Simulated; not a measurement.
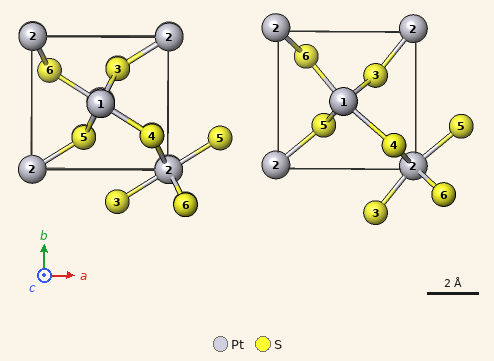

Two geometries of a crystal of PtS₂ (built on the MgH2-136 type type), drawn at one scale. One is the start of a relaxation, the other its converged end. The picture is a ball-and-stick view of the cell of the calculation, seen along the c axis.

Level of theory: DFT, PBEsol, plane waves, PAW. Settings: plane-wave cutoff 420 eV; k-point mesh 4 × 4 × 4; occupations fermi dirac; smearing width 0.05 eV; no spin polarisation; cell and atoms relaxed; force threshold 0.01 eV/Å; at most 120 steps.

> Which of the two is the end point?

The left one is the relaxed one. Case: shaken. Over 13 accepted moves (15 points after the start) the energy falls by 500 meV per atom. Largest force component: 9.1 eV/Å at the start, 0.00059 eV/Å at the end. Pressure: 9.45 GPa at the start and 0.00 GPa at the end. The line search rejected the trial step at point 9 of the run, counted from 0. At 1 point the geometry stayed and the basis and grid were re-selected for the new cell (energy shift of 0.2 meV per atom at most each time). The atom that moves furthest relative to the cell is S3 (0.60 Å along [−2 2 −1]). By element the largest moves are S 0.60 Å, Pt 0.24 Å. Cell: a 5.466 → 5.424 Å (−0.8 %), b 5.460 → 5.284 Å (−3.2 %), c 3.750 → 3.669 Å (−2.2 %), α 88.6° → 90.0°, β 90.1° → 90.0°, γ 90.4° → 90.0°. Volume −6.0 %. Some distances before and after: S3–S5 4.040 → 2.880 Å, S4–S6 4.019 → 2.880 Å, Pt2–S4 1.910 → 2.385 Å, Pt1–S4 2.659 → 2.405 Å. Bond angles that change, for instance: S4–Pt2–S4 117.0° → 100.5°, Pt2–S4–Pt2 117.0° → 100.5°, S4–Pt2–S6 164.1° → 180.0°. The space group (tolerance 0.01 Å) goes from P1 (No. 1) to Pnnm (No. 58).

Limits of the set-up: the k-point mesh is coarse for a cell with partly filled bands.

Cost: the PBEsol relaxation behind this (6 atoms in its input) needed 90 s of wall time on 2 threads of Arm Neoverse V2, with a peak memory of 0.4 GiB. Command: `dft run input.yaml --threads 2 --pin off --max-ram 2211MiB --backend cpu --events-out ev --progress --plain --runs-dir out`. The host was shared with other jobs. The program was a development build.
